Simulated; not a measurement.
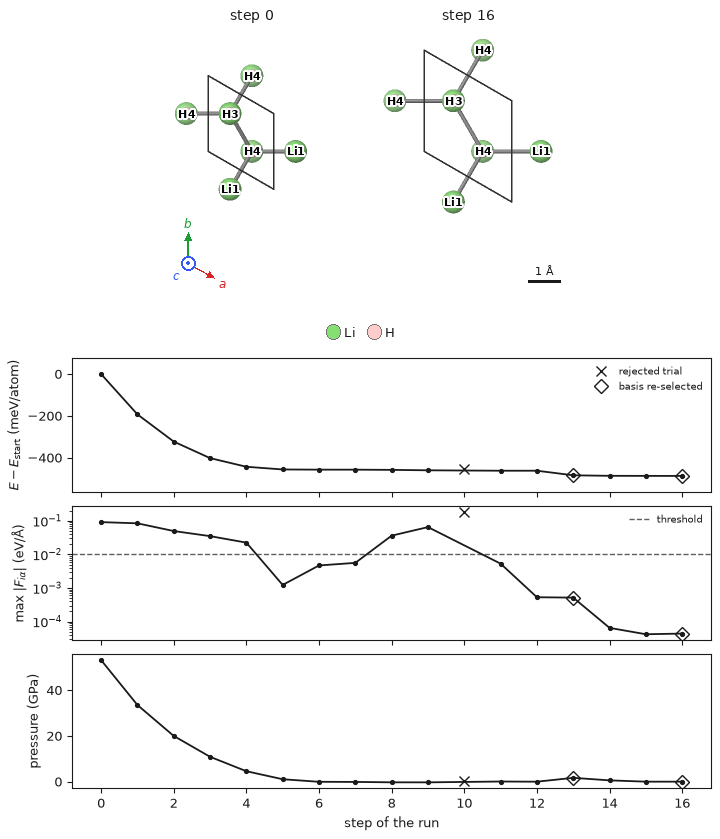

First and last geometry of a relaxation of crystalline LiH (built on the wurtzite type), with the history of the run. Style: ball-and-stick. Shown: the cell of the calculation, along the c axis.

These are results of DFT, PBEsol, plane waves, PAW, not measurements.

The input:
```yaml
crystal:
  lattice:
    - [2.4171564782, 0.0, 0.0]
    - [-1.2085782391, 2.093318915, 0.0]
    - [0.0, 0.0, 3.9472165289]
  atoms:
    - { symbol: Li, position: [0.3333333333, 0.6666666667, 0.0] }
    - { symbol: Li, position: [0.6666666667, 0.3333333333, 0.5] }
    - { symbol: H, position: [0.3333333333, 0.6666666667, 0.375] }
    - { symbol: H, position: [0.6666666667, 0.3333333333, 0.875] }
kpoints:
  mp_grid: { grid: [9, 9, 6] }
hamiltonian:
  xc: pbesol
scf:
  occupations: { method: fermi_dirac, width: 0.03 }
relax:
  f_tol: 0.01
  cell: {}
  max_steps: 120
```

Command:
```bash
dft run input.yaml --threads 2 --pin off --max-ram 2211MiB --backend cpu --events-out ev --progress --plain --runs-dir out
```

**Did the run converge, and what did it change?**

It converged. After 13 accepted moves (16 points after the start) the energy has fallen by 487 meV per atom. The largest force component goes from 0.092 to under 0.0001 eV/Å. Pressure: 53.17 GPa at the start and 0.01 GPa at the end. The line search rejected the trial step at point 10 of the run, counted from 0. At 2 points the geometry stayed and the basis and grid were re-selected for the new cell (energy shift of 21.8 meV per atom at most each time). The largest moves relative to the cell, 0.25 Å, are those of Li1, Li2, H3 and H4. H4 goes along +c. Largest moves by element: H 0.25 Å, Li 0.25 Å. The volume changes by +83.3 %, with a = b 2.417 → 3.232 Å (+33.7 %), c 3.947 → 4.047 Å (+2.5 %). Some distances before and after: Li1–Li1 2.417 → 3.232 Å, Li1–H3 1.480 → 2.024 Å, Li1–H3 (another image) 2.467 → 2.024 Å, Li1–H4 1.480 → 1.866 Å. Bond angles that change, for instance: H3–Li1–H4 109.5° → 90.0°, Li1–H3–Li2 109.5° → 90.0°, H4–Li1–H4 109.5° → 120.0°. The space group (tolerance 0.01 Å) goes from P6_3mc (No. 186) to P6_3/mmc (No. 194).

The PBEsol relaxation behind this (4 atoms in its input) took 20 s of wall time on 2 threads of Intel Xeon at 2.5 GHz (Skylake/Cascade Lake), with a peak memory of 0.33 GiB. The host was shared, and the program was a development build.
